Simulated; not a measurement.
# MgCdTe2: what a guessed cell relaxes into, part 2 of 4

Where does this trial cell of MgCdTe2 go when cell and atoms are let free?

DFT PBE, scalar-relativistic, plane waves, PAW. Earlier steps stand in the parts before.

## Step 3: A loose first relaxation

File input.yaml:

```yaml
crystal:
  lattice:
    - [4.27397977, 0.0, 0.0]
    - [-2.13698989, 3.70137506, 0.0]
    - [0.0, 0.0, 6.96168883]
  atoms:
    - { symbol: Mg, position: [0.33333333, 0.66666667, 0.0] }
    - { symbol: Cd, position: [0.66666667, 0.33333333, 0.5] }
    - { symbol: Te, position: [0.33333333, 0.66666667, 0.37] }
    - { symbol: Te, position: [0.66666667, 0.33333333, 0.87] }
basis:
  ecutwfc: 420
kpoints:
  mp_grid: { grid: [6, 6, 4] }
hamiltonian:
  xc: pbe
scf:
  occupations: { method: gaussian, width: 0.1 }
  lower_state_search: "off"
output:
  forces: true
  stress: true
  eigenvalues: true
relax:
  adjacent_minimum: "off"
  f_tol: 0.04
  max_steps: 70
  cell: { stress_tol: 0.4 }
```

Launch:

```
> dft run input.yaml --threads 1 --pin off --max-ram 2560MiB --backend cpu --events-out ev --progress --plain --runs-dir out
```

Output:

```text
Warning: RAYON_NUM_THREADS=1 ignored (pool sized by the plan → 1); use --threads N
Engine: dft, x86_64-unknown-linux-gnu
Pseudopotentials: kind: paw
Pseudopotential: Mg, paw, valence charge 10, recommended cutoff 420 eV (normal), Mg.paw
Pseudopotential: Cd, paw, valence charge 20, recommended cutoff 420 eV (normal), Cd.paw
Pseudopotential: Te, paw, valence charge 16, recommended cutoff 420 eV (normal), Te.paw
Functional definition: PBE
  parameter kappa = 0.804
  parameter beta = 0.06672455060314922
  exchange = pbe_x(kappa = kappa, mu = beta*pi^2/3)
  correlation = pbe_c(beta = beta)
Crystal: 4 atoms, lattice volume = 110.131 Å³
Basis set: ecut = 420 eV, 2177 PW (Γ), exchange–correlation on 60×60×96 points (8 copies of the dense FFT grid, shifted against one another)
Bands: 38, of which v1, the nominal top of the filled ones, is band 31 counted from 1 (30 counted from 0)
Symmetry: 6 space group operations
Space group: P3m1 (ITA 156), of the structure as read, at distance tolerance 4.8e-5 Å
k-points: 24 of 144 (time reversal used)
Non-local potential: Mg, projectors of the file, l = 0: 3, l = 1: 2, l = 2: 1
Non-local potential: Cd, projectors of the file, l = 0: 3, l = 1: 2, l = 2: 2, l = 3: 1
Non-local potential: Te, projectors of the file, l = 0: 2, l = 1: 2, l = 2: 2, l = 3: 2
PAW form: soft (Blöchl's): semilocal exchange-correlation on the pseudo side does not see the compensation charge
PAW one-centre angular grid: Mg, 110 points (default); XC on 64 Gauss nodes
PAW one-centre angular grid: Cd, 590 points (default); XC on 64 Gauss nodes
PAW one-centre angular grid: Te, 590 points (default); XC on 64 Gauss nodes
Initial density: superposition of atomic densities (neutral atoms: chi_scale 0, normalization atom), corrected by the library's trained network
Initial wavefunctions: pseudopotential atomic-orbital guess
Functional: x = pbe(κ = 0.804, μ = 0.2195149727645171), c = pbe(β = 0.06672455060314922)
SCF iter   1: F=—  HF=-24139.613358 eV  |F-HF|=—  |Δ(HF+E_count)|=         —  Δρ=1.09e-3  dr2=3.71e-3  ethr=1.77e-3  ⟨swp⟩=7.7  Hψ=3945  notcnv=0  defer=1
preconditioner: auto → Resta (q_TF=auto, 2.479 Å⁻¹)  ε∞=3.5  [insulator: Δε(μ)=2.016 eV  Ē_g=11.301 eV  σ=0.100 eV  W_gap=1.00  n_scr=34 (ndim 8)  ℏωp=18.0 eV  f_vac=0.091  D(μ)=0.00/eV (n_scr^D=0)  ε∞_Penn≈3.5]
SCF iter   2: F=—  HF=-24139.612032 eV  |F-HF|=—  |Δ(HF+E_count)|=   1.33e-3  Δρ=5.45e-4  dr2=1.18e-3  ethr=5.99e-6  ⟨swp⟩=2.5  Hψ=1684  notcnv=0  defer=1
SCF iter   3: F=—  HF=-24139.611718 eV  |F-HF|=—  |Δ(HF+E_count)|=   3.14e-4  Δρ=3.13e-4  dr2=1.11e-4  ethr=1.90e-6  ⟨swp⟩=2.0  Hψ=1175  notcnv=0  defer=1
SCF iter   4: F=—  HF=-24139.611704 eV  |F-HF|=—  |Δ(HF+E_count)|=   1.40e-5  Δρ=1.03e-4  dr2=1.73e-5  ethr=1.79e-7  ⟨swp⟩=2.0  Hψ=1153  notcnv=0  defer=1
SCF iter   5: F=—  HF=-24139.611702 eV  |F-HF|=—  |Δ(HF+E_count)|=   1.76e-6  Δρ=3.06e-5  dr2=1.99e-6  ethr=2.79e-8  ⟨swp⟩=3.0  Hψ=1569  notcnv=0  defer=1
SCF iter   6: F=—  HF=-24139.611703 eV  |F-HF|=—  |Δ(HF+E_count)|=   8.52e-7  Δρ=1.09e-5  dr2=2.08e-7  ethr=3.21e-9  ⟨swp⟩=2.0  Hψ=1298  notcnv=0  defer=1
SCF iter   7: F=-24139.611703 eV  HF=-24139.611703 eV  |F-HF|=2.33e-8  |Δ(HF+E_count)|=   1.84e-7  Δρ=4.04e-6  dr2=2.32e-8  ethr=1.61e-10  ⟨swp⟩=10.4  Hψ=4420  notcnv=0
SCF 1 converged in 7 iterations: F = -24139.611703 eV  dr2 = 2.32e-8
relax step   1: F+E_penalty+E_count = -24139.61170328 eV  Δ(F+E_penalty+E_count) = +0.000e0 eV  max|allowed force component| = 1.076e0 eV/Å  Δτ_max = 0.0000 Å  P = +15.443 GPa  Ω = 110.131 Å³  (7 SCF iters, dr2 threshold 1.00e-7 eV, accepted)
Crystal: 4 atoms, lattice volume = 125.814 Å³
Basis set: ecut = 420 eV, 2491 PW (Γ), exchange–correlation on 60×60×96 points (8 copies of the dense FFT grid, shifted against one another)
Initial density: handed on by an earlier stage of this run
Initial wavefunctions: those handed on with the density
iter 1 solved again at ethr=1.17e-4 eV; its pass at ethr=3.10e-3 eV (dr2=7.24e-2 eV) is discarded
SCF iter   1: F=—  HF=-24140.622261 eV  |F-HF|=—  |Δ(HF+E_count)|=         —  Δρ=4.73e-3  dr2=7.31e-2  ethr=1.17e-4  ⟨swp⟩=2.0  Hψ=5215  notcnv=0
preconditioner: auto → Resta (q_TF=auto, 2.425 Å⁻¹)  ε∞=3.4  [insulator: Δε(μ)=1.612 eV  Ē_g=10.787 eV  σ=0.100 eV  W_gap=1.00  n_scr=34 (ndim 8)  ℏωp=16.9 eV  f_vac=0.147  D(μ)=0.00/eV (n_scr^D=0)  ε∞_Penn≈3.4]
SCF iter   2: F=—  HF=-24140.606330 eV  |F-HF|=—  |Δ(HF+E_count)|=   1.59e-2  Δρ=2.30e-3  dr2=1.34e-2  ethr=1.17e-4  ⟨swp⟩=2.0  Hψ=1166  notcnv=0
SCF iter   3: F=—  HF=-24140.604888 eV  |F-HF|=—  |Δ(HF+E_count)|=   1.44e-3  Δρ=8.52e-4  dr2=2.00e-3  ethr=2.16e-5  ⟨swp⟩=2.0  Hψ=1081  notcnv=0
SCF iter   4: F=—  HF=-24140.605473 eV  |F-HF|=—  |Δ(HF+E_count)|=   5.85e-4  Δρ=2.51e-4  dr2=1.42e-4  ethr=3.22e-6  ⟨swp⟩=2.0  Hψ=1317  notcnv=0
SCF iter   5: F=—  HF=-24140.605691 eV  |F-HF|=—  |Δ(HF+E_count)|=   2.17e-4  Δρ=1.63e-4  dr2=2.79e-5  ethr=2.29e-7  ⟨swp⟩=2.0  Hψ=1563  notcnv=0
SCF iter   6: F=—  HF=-24140.605709 eV  |F-HF|=—  |Δ(HF+E_count)|=   1.87e-5  Δρ=3.47e-5  dr2=1.99e-6  ethr=4.50e-8  ⟨swp⟩=2.0  Hψ=1594  notcnv=0
SCF iter   7: F=-24140.605716 eV  HF=-24140.605716 eV  |F-HF|=3.33e-7  |Δ(HF+E_count)|=   6.25e-6  Δρ=1.02e-5  dr2=1.65e-7  ethr=6.45e-10  ⟨swp⟩=9.8  Hψ=4433  notcnv=0
SCF 2 converged in 7 iterations: F = -24140.605716 eV  dr2 = 1.65e-7
relax step   2: F+E_penalty+E_count = -24140.60571592 eV  Δ(F+E_penalty+E_count) = -9.940e-1 eV  max|allowed force component| = 2.134e-1 eV/Å  Δτ_max = 0.0704 Å  P = +5.237 GPa  Ω = 125.814 Å³  energy of the carried Pulay correction = -2.792e-3 eV  (7 SCF iters, dr2 threshold 4.00e-7 eV, accepted)
Crystal: 4 atoms, lattice volume = 143.843 Å³
Basis set: ecut = 420 eV, 2803 PW (Γ), exchange–correlation on 60×60×96 points (8 copies of the dense FFT grid, shifted against one another)
iter 1 solved again at ethr=6.65e-5 eV; its pass at ethr=3.10e-3 eV (dr2=4.12e-2 eV) is discarded
SCF iter   1: F=—  HF=-24140.832975 eV  |F-HF|=—  |Δ(HF+E_count)|=         —  Δρ=3.68e-3  dr2=4.13e-2  ethr=6.65e-5  ⟨swp⟩=1.4  Hψ=5280  notcnv=0
preconditioner: auto → Resta (q_TF=auto, 2.371 Å⁻¹)  ε∞=3.4  [insulator: Δε(μ)=1.210 eV  Ē_g=10.250 eV  σ=0.100 eV  W_gap=1.00  n_scr=34 (ndim 8)  ℏωp=15.8 eV  f_vac=0.185  D(μ)=0.00/eV (n_scr^D=0)  ε∞_Penn≈3.4]
SCF iter   2: F=—  HF=-24140.823991 eV  |F-HF|=—  |Δ(HF+E_count)|=   8.98e-3  Δρ=2.06e-3  dr2=1.16e-2  ethr=6.65e-5  ⟨swp⟩=2.1  Hψ=1151  notcnv=0
SCF iter   3: F=—  HF=-24140.822723 eV  |F-HF|=—  |Δ(HF+E_count)|=   1.27e-3  Δρ=5.19e-4  dr2=9.50e-4  ethr=1.87e-5  ⟨swp⟩=2.0  Hψ=1067  notcnv=0
SCF iter   4: F=—  HF=-24140.823191 eV  |F-HF|=—  |Δ(HF+E_count)|=   4.69e-4  Δρ=1.83e-4  dr2=9.83e-5  ethr=1.53e-6  ⟨swp⟩=2.0  Hψ=1536  notcnv=0
SCF iter   5: F=—  HF=-24140.823379 eV  |F-HF|=—  |Δ(HF+E_count)|=   1.88e-4  Δρ=7.13e-5  dr2=8.73e-6  ethr=1.59e-7  ⟨swp⟩=2.6  Hψ=1462  notcnv=0
SCF iter   6: F=—  HF=-24140.823400 eV  |F-HF|=—  |Δ(HF+E_count)|=   2.10e-5  Δρ=4.06e-5  dr2=2.05e-6  ethr=1.41e-8  ⟨swp⟩=2.0  Hψ=1650  notcnv=0
SCF iter   7: F=-24140.823403 eV  HF=-24140.823402 eV  |F-HF|=4.24e-7  |Δ(HF+E_count)|=   2.11e-6  Δρ=8.78e-6  dr2=1.42e-7  ethr=6.45e-10  ⟨swp⟩=5.0  Hψ=4550  notcnv=0
SCF 3 converged in 7 iterations: F = -24140.823403 eV  dr2 = 1.42e-7
relax step   3: F+E_penalty+E_count = -24140.82340291 eV  Δ(F+E_penalty+E_count) = -2.177e-1 eV  max|allowed force component| = 1.981e-1 eV/Å  Δτ_max = 0.0555 Å  P = -0.620 GPa  Ω = 143.843 Å³  energy of the carried Pulay correction = -5.580e-3 eV  (7 SCF iters, dr2 threshold 4.00e-7 eV, accepted)
Crystal: 4 atoms, lattice volume = 141.520 Å³
Basis set: ecut = 420 eV, 2779 PW (Γ), exchange–correlation on 60×60×96 points (8 copies of the dense FFT grid, shifted against one another)
iter 1 solved again at ethr=4.68e-6 eV; its pass at ethr=3.10e-3 eV (dr2=2.90e-3 eV) is discarded
SCF iter   1: F=—  HF=-24140.836943 eV  |F-HF|=—  |Δ(HF+E_count)|=         —  Δρ=1.54e-3  dr2=3.15e-3  ethr=4.68e-6  ⟨swp⟩=2.0  Hψ=4792  notcnv=0
preconditioner: auto → Resta (q_TF=auto, 2.378 Å⁻¹)  ε∞=3.4  [insulator: Δε(μ)=1.244 eV  Ē_g=10.243 eV  σ=0.100 eV  W_gap=1.00  n_scr=34 (ndim 8)  ℏωp=15.9 eV  f_vac=0.161  D(μ)=0.00/eV (n_scr^D=0)  ε∞_Penn≈3.4]
SCF iter   2: F=—  HF=-24140.836368 eV  |F-HF|=—  |Δ(HF+E_count)|=   5.75e-4  Δρ=7.94e-4  dr2=7.83e-4  ethr=4.68e-6  ⟨swp⟩=3.0  Hψ=1530  notcnv=0
SCF iter   3: F=—  HF=-24140.836351 eV  |F-HF|=—  |Δ(HF+E_count)|=   1.67e-5  Δρ=2.00e-4  dr2=8.92e-5  ethr=1.26e-6  ⟨swp⟩=2.0  Hψ=1024  notcnv=0
SCF iter   4: F=—  HF=-24140.836441 eV  |F-HF|=—  |Δ(HF+E_count)|=   9.03e-5  Δρ=6.49e-5  dr2=9.16e-6  ethr=1.44e-7  ⟨swp⟩=2.0  Hψ=1217  notcnv=0
SCF iter   5: F=—  HF=-24140.836445 eV  |F-HF|=—  |Δ(HF+E_count)|=   3.38e-6  Δρ=3.13e-5  dr2=1.43e-6  ethr=1.48e-8  ⟨swp⟩=2.0  Hψ=1606  notcnv=0
SCF iter   6: F=-24140.836446 eV  HF=-24140.836445 eV  |F-HF|=1.56e-7  |Δ(HF+E_count)|=   6.77e-7  Δρ=7.66e-6  dr2=9.67e-8  ethr=6.45e-10  ⟨swp⟩=7.1  Hψ=4255  notcnv=0
SCF 4 converged in 6 iterations: F = -24140.836446 eV  dr2 = 9.67e-8
relax step   4: F+E_penalty+E_count = -24140.83644563 eV  Δ(F+E_penalty+E_count) = -1.304e-2 eV  max|allowed force component| = 1.752e-2 eV/Å  Δτ_max = 0.0300 Å  P = -0.090 GPa  Ω = 141.520 Å³  energy of the carried Pulay correction = -5.243e-3 eV  (6 SCF iters, dr2 threshold 4.00e-7 eV, accepted)
Basis set: ecut = 420 eV, 2779 PW (Γ), exchange–correlation on 64×64×108 points (8 copies of the dense FFT grid, shifted against one another)
Initial wavefunctions: pseudopotential atomic-orbital guess (no wavefunctions were taken with the density)
iter 1 solved again at ethr=2.99e-7 eV; its pass at ethr=3.10e-3 eV (dr2=1.85e-4 eV) is discarded
SCF iter   1: F=—  HF=-24140.837707 eV  |F-HF|=—  |Δ(HF+E_count)|=         —  Δρ=3.84e-4  dr2=1.09e-5  ethr=2.99e-7  ⟨swp⟩=4.0  Hψ=6402  notcnv=0
preconditioner: auto → Resta (q_TF=auto, 2.378 Å⁻¹)  ε∞=3.4  [insulator: Δε(μ)=1.248 eV  Ē_g=10.236 eV  σ=0.100 eV  W_gap=1.00  n_scr=34 (ndim 8)  ℏωp=15.9 eV  f_vac=0.162  D(μ)=0.00/eV (n_scr^D=0)  ε∞_Penn≈3.4]
SCF iter   2: F=—  HF=-24140.842026 eV  |F-HF|=—  |Δ(HF+E_count)|=   4.32e-3  Δρ=1.96e-4  dr2=2.53e-6  ethr=1.76e-8  ⟨swp⟩=2.0  Hψ=1536  notcnv=0
SCF iter   3: F=—  HF=-24140.843507 eV  |F-HF|=—  |Δ(HF+E_count)|=   1.48e-3  Δρ=2.23e-5  dr2=9.28e-8  ethr=4.08e-9  ⟨swp⟩=2.5  Hψ=1455  notcnv=0
SCF iter   4: F=—  HF=-24140.843522 eV  |F-HF|=—  |Δ(HF+E_count)|=   1.45e-5  Δρ=2.82e-6  dr2=1.08e-8  ethr=1.50e-10  ⟨swp⟩=2.0  Hψ=1606  notcnv=0
SCF iter   5: F=-24140.843522 eV  HF=-24140.843522 eV  |F-HF|=9.57e-9  |Δ(HF+E_count)|=   5.73e-9  Δρ=8.34e-7  dr2=1.56e-9  ethr=4.13e-12  ⟨swp⟩=6.9  Hψ=3968  notcnv=0
SCF 5 converged in 5 iterations: F = -24140.843522 eV  dr2 = 1.56e-9
relax step   5: F+E_penalty+E_count = -24140.84352170 eV  Δ(F+E_penalty+E_count) = -7.076e-3 eV  max|allowed force component| = 1.740e-2 eV/Å  Δτ_max = 0.0000 Å  P = -0.001 GPa  Ω = 141.520 Å³  stress off target by 8.48e-2 GPa  SCF on the basis re-selected at this cell (its energy is not comparable with the rows above)  (5 SCF iters)
basis re-selected at this cell: Δ(F+E_penalty+E_count) = -7.076e-3 eV, ΔP = +0.089 GPa vs the last step (what re-selecting the basis moved, of the pressure what is left beyond the Pulay correction that the steps carried, after the strain that the cell walked since its last selection, with what the two solves' SCF thresholds leave and, on support functions, any second-order correction that the steps lacked; it is no measure of the basis error at this ecutwfc). The dense FFT grid was sized anew with the basis: this SCF ran on 32×32×54 points, the steps before it on 30×30×48, so part of this shift can come from that change (see relax.cell in the input reference). This SCF's stress stands 8.48e-2 GPa from its target on what of the cell is left free (relax.cell.stress_tol is 4.00e-1 GPa) and its largest allowed force component is 1.74e-2 eV/Å (relax.f_tol is 4.00e-2 eV/Å): within both
SCF converged after 5 iterations
Free energy (F): -24140.843522 eV
Harris-Foulkes:  -24140.843522 eV  (|F-HF|=9.57e-9)
Internal energy: -24140.843522 eV  (E = F + TS)
E sigma→0 (E₀):  -24140.843522 eV
Fermi energy:    6.096047 eV
--- Per-component energies (eV) ---
  E_band       = -1496.903461
  E_kinetic    = 940.551106
  E_local      = -9148.477779  (includes V_loc(G=0)·N_el)
  E_nonlocal   = -490.824788
  E_hartree    = 4499.554343
  E_xc         = -453.477583
  E_vxc        = -466.206054  (∫ρ·V_xc dr)
  E_paw        = -13701.984218  (= ΣΔE_a)
  E_vpaw       = -1331.055937  (= ΣTr[D̂ρ^β])
  E_aug_tail   = -0.000365  (compensation charges beyond the density's cutoff)
  E_ewald      = -5786.184237
  E_smearing   = -0.000000  (= −TS)
  E_closure    = 0.000000  (closes the sum)
  Σ components = -24140.843522   (vs F -24140.843522, Δ=0.00e0)
--- Forces (eV/Å), atoms counted from 1 ---
  atom   1  Mg     0.00000000    -0.00000000    -0.01496315
  atom   2  Cd    -0.00000000     0.00000000    -0.01426501
  atom   3  Te     0.00000000    -0.00000000     0.01183267
  atom   4  Te     0.00000000    -0.00000000     0.01740262
  max |Σ_I F_I| component: 7.13e-6 eV/Å
--- Stress (GPa, compression-positive) ---
       -0.044425       0.000000      -0.000000
        0.000000      -0.044425      -0.000000
       -0.000000      -0.000000       0.084757
  P = ⅓ Tr σ = -0.0014 GPa (-0.014 kbar)
--- Band table (eV; the first three rows and the last of 24) ---
  k-point 0: bands = ["-96.3383", "-70.0354", "-57.4014", "-57.4014", "-57.4001", "-36.7917", "-36.7887", "-36.7887", "-30.1621", "-30.1621", "-30.1370", "-30.1370", "-30.1346", "-30.0575", "-30.0444", "-30.0444", "-30.0203", "-30.0203", "-5.1083", "-4.6492", "-2.4121", "-2.4121", "-2.2291", "-2.2291", "-2.1686", "1.7582", "4.7070", "4.7070", "5.3544", "5.4698", "5.4698", "6.7168", "7.8638", "10.3127", "10.3127", "10.6206", "11.3113", "11.3113"]
  k-point 1: bands = ["-96.3383", "-70.0354", "-57.4014", "-57.4014", "-57.4001", "-36.7917", "-36.7887", "-36.7887", "-30.1621", "-30.1621", "-30.1370", "-30.1370", "-30.1345", "-30.0575", "-30.0444", "-30.0444", "-30.0203", "-30.0203", "-5.0505", "-4.7108", "-2.4122", "-2.4122", "-2.2292", "-2.2292", "-2.2165", "2.1180", "4.4481", "4.7633", "4.7633", "5.3971", "5.3971", "7.3542", "8.1420", "10.3561", "10.3778", "10.3778", "11.0781", "11.0781"]
  k-point 2: bands = ["-96.3383", "-70.0354", "-57.4014", "-57.4014", "-57.4001", "-36.7917", "-36.7887", "-36.7887", "-30.1621", "-30.1621", "-30.1370", "-30.1370", "-30.1346", "-30.0575", "-30.0444", "-30.0444", "-30.0203", "-30.0203", "-4.9518", "-4.8135", "-2.4122", "-2.4122", "-2.2615", "-2.2294", "-2.2294", "2.7949", "3.4777", "4.8356", "4.8356", "5.3083", "5.3083", "7.6938", "8.4048", "10.5468", "10.5468", "10.6363", "10.7599", "10.7599"]
  k-point 23: bands = ["-96.3383", "-70.0354", "-57.4015", "-57.4015", "-57.4001", "-36.7917", "-36.7888", "-36.7887", "-30.1619", "-30.1619", "-30.1371", "-30.1370", "-30.1343", "-30.0572", "-30.0446", "-30.0444", "-30.0202", "-30.0202", "-4.6730", "-4.4365", "-2.3528", "-2.2496", "-2.2359", "-2.2278", "-1.8705", "1.6325", "2.3182", "3.2965", "3.4381", "4.5257", "4.6359", "8.3464", "9.1480", "10.2434", "10.7926", "11.2765", "11.4720", "12.3983"]
--- Relaxed structure (4 steps of the walk, 4 accepted, 1 SCFs on fresh bases) ---
  F+E_penalty+E_count = -24140.84352170 eV   max|allowed force component| = 1.740e-2 eV/Å   (the final SCF, on the basis selected at the relaxed cell)
  cell:  # Å, volume = 141.5201 Å³
    - [4.646867929186504, 3.1386091093400854e-9, -5.97541677331284e-18]
    - [-2.323433967311368, 4.0243056731373965, 4.135394136899701e-17]
    - [-9.733081256875704e-18, 7.216068930864103e-17, 7.567749912665171]
  atoms:
    - { symbol: Mg, position: [0.3333333333333333, 0.6666666666666665, -0.005136611188443009] }
    - { symbol: Cd, position: [0.6666666666666666, 0.3333333333333332, 0.4994841156107985] }
    - { symbol: Te, position: [0.3333333333333333, 0.6666666666666665, 0.3680718497626709] }
    - { symbol: Te, position: [0.6666666666666666, 0.3333333333333332, 0.8775806458149737] }
```

Wall time 27 s (1 thread of Intel Xeon 6975P-C (Granite Rapids), shared host); peak memory 0.46 GiB.

The steps of the relaxation:

```csv
step,energy from step 1 (eV/cell),largest force component (eV/Å),pressure (GPa),volume (Å³)
1,0.0000,1.0755,15.44,110.13
2,-0.9940,0.2134,5.24,125.81
3,-1.2117,0.1981,-0.62,143.84
4,-1.2247,0.0175,-0.09,141.52
5,-1.2318,0.0174,0.00,141.52
```

Step 1 is the start. Step 5 repeats the geometry before it on a plane-wave basis chosen anew for that cell, so its energy need not be comparable with the rows above.

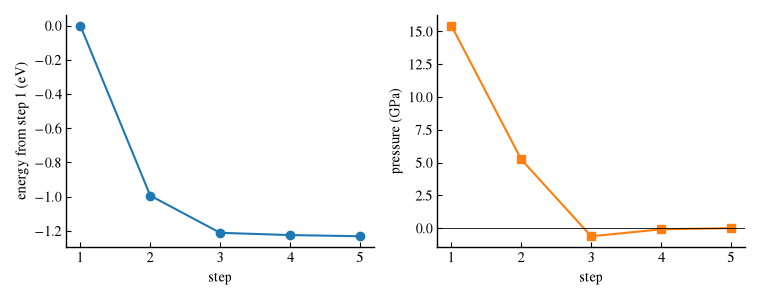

Energy and pressure along the relaxation.

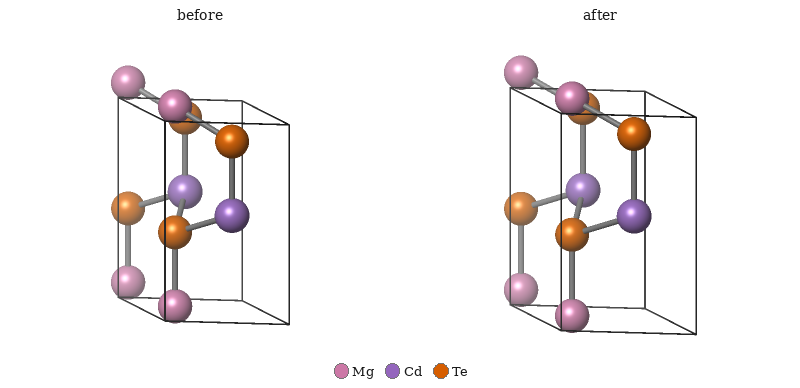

The structure before (left) and after (right) the relaxation, drawn at the same scale.

|  | before | after | change |
| --- | --- | --- | --- |
| a (Å) | 4.274 | 4.647 | +8.7 % |
| b (Å) | 4.274 | 4.647 | +8.7 % |
| c (Å) | 6.962 | 7.568 | +8.7 % |
| volume (Å³/atom) | 27.53 | 35.38 | +28.5 % |
| shortest distance (Å) | 2.576 | 2.824 | +9.6 % |
| space group (0.01 Å) | P3m1 | P3m1 | same |

Forces and stress were held to the start's 6 operations: a distortion of lower symmetry was not tested.

[end of part 2 of 4]
